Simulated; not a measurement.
System: CoF$_{2}$, space group P4_2/mnm, 6 atoms in the cell, a structure borrowed from another compound.

```yaml
crystal:
  lattice:
    - [4.89918, 0.00000, 0.00000]
    - [0.00000, 4.89918, 0.00000]
    - [0.00000, 0.00000, 3.22048]
  atoms:
    - { symbol: Co, position: [0.00000, 0.00000, 0.00000] }
    - { symbol: Co, position: [0.50000, 0.50000, 0.50000] }
    - { symbol: F, position: [0.30400, 0.30400, 0.00000] }
    - { symbol: F, position: [0.69600, 0.69600, 0.00000] }
    - { symbol: F, position: [0.80400, 0.19600, 0.50000] }
    - { symbol: F, position: [0.19600, 0.80400, 0.50000] }
```

Method: DFT with r2SCAN, PAW plane waves, spin-polarised, 5×5×7 k mesh, Fermi-Dirac smearing of 0.05 eV.

What does the calculation give for the electronic structure?

There is a gap; over the k points computed it is 1.76 eV. By projected weight, the top eV of the valence band is Co 3d almost alone; the bottom eV of the conduction band is Co 3d almost alone. Both edges come from the same d shell, so this is a d–d gap. The upper group of valence states starts about 7.3 eV under the valence-band top, with a gap beneath it; it holds about 38 electrons a cell. The two spin channels differ: the cell has a net moment of 6.0 μB, with spin up in the majority.

Gaps of Fe, Co and Ni magnets come out somewhat low on these PAW datasets. This magnetic state lies 5 meV an atom above the lowest one found. The structure was built from a prototype or by substitution, so it need not be a known phase. The cell is at −10 GPa in this functional.

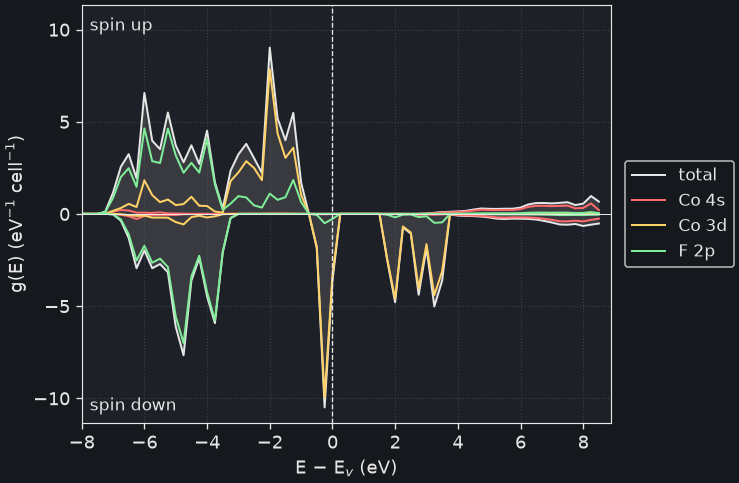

Density of states. Energies are counted from the top of the valence band. The partial curves are projected on Löwdin-orthogonalised atomic shells. Spin-down states are drawn negative.

Time and hardware: the run behind this (6 atoms in its input) took 48 s of wall time on one thread (processor not recorded). The program was a development build.
